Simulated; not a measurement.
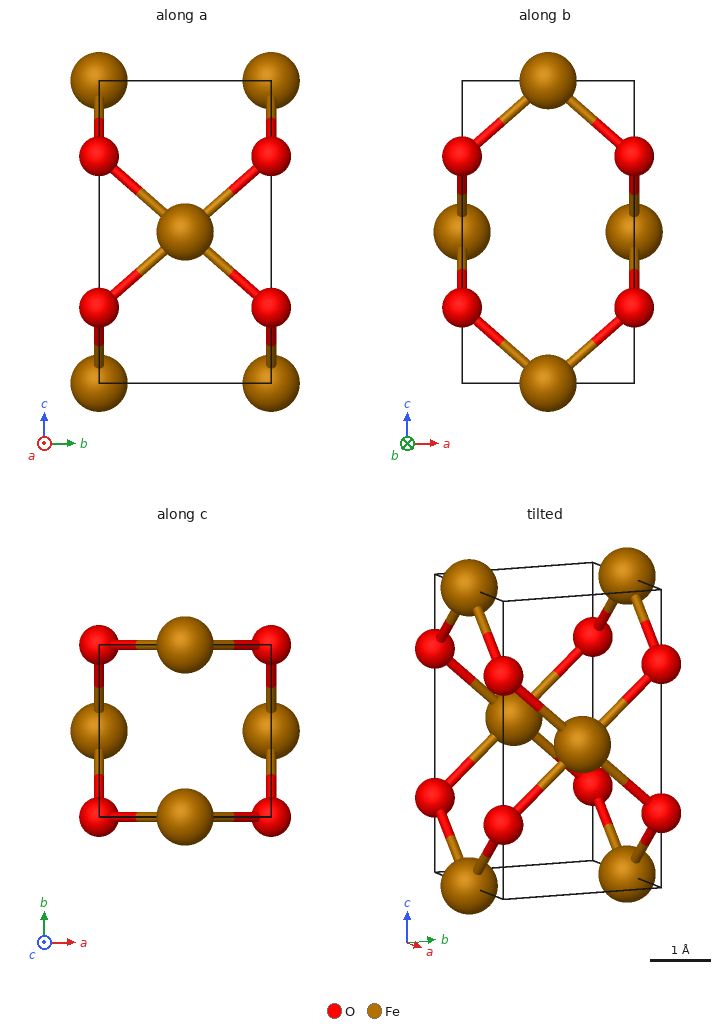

Drawn in the ball-and-stick manner and seen along the a axis, along the b axis, along the c axis and slightly off an axis. The conventional unit cell is drawn as a box.

Lattice parameters: a = 2.8784 Å, b = 2.8784 Å, c = 5.0611 Å, α = 90.000°, β = 90.000°, γ = 90.000°.

**Record the structure as a CIF in P1 with every atom of the cell.**

```cif
data_structure
_symmetry_space_group_name_H-M 'P 1'
_symmetry_Int_Tables_number 1
_cell_length_a 2.8784
_cell_length_b 2.8784
_cell_length_c 5.0611
_cell_angle_alpha 90.000
_cell_angle_beta 90.000
_cell_angle_gamma 90.000
_cell_volume 41.93
loop_
_atom_site_label
_atom_site_type_symbol
_atom_site_fract_x
_atom_site_fract_y
_atom_site_fract_z
_atom_site_occupancy
O1 O 0.0000 0.0000 0.2500 1
O2 O 0.0000 0.0000 0.7500 1
Fe1 Fe 0.5000 0.0000 0.0000 1
Fe2 Fe 0.0000 0.5000 0.5000 1
```

Where the cell comes from: a generated cell, made by putting these elements into a known structure type (the compound may or may not exist in this form). No relaxation was applied. It was run through an electronic-structure code as a DFT input.

At this level of theory the cell isn't at rest (compressed, at 8 GPa), so its distances can differ from those at equilibrium, the more so the softer the solid.

The run behind this (4 atoms in its input) took 17 s of wall time on 2 threads (processor not recorded). The program was a development build.
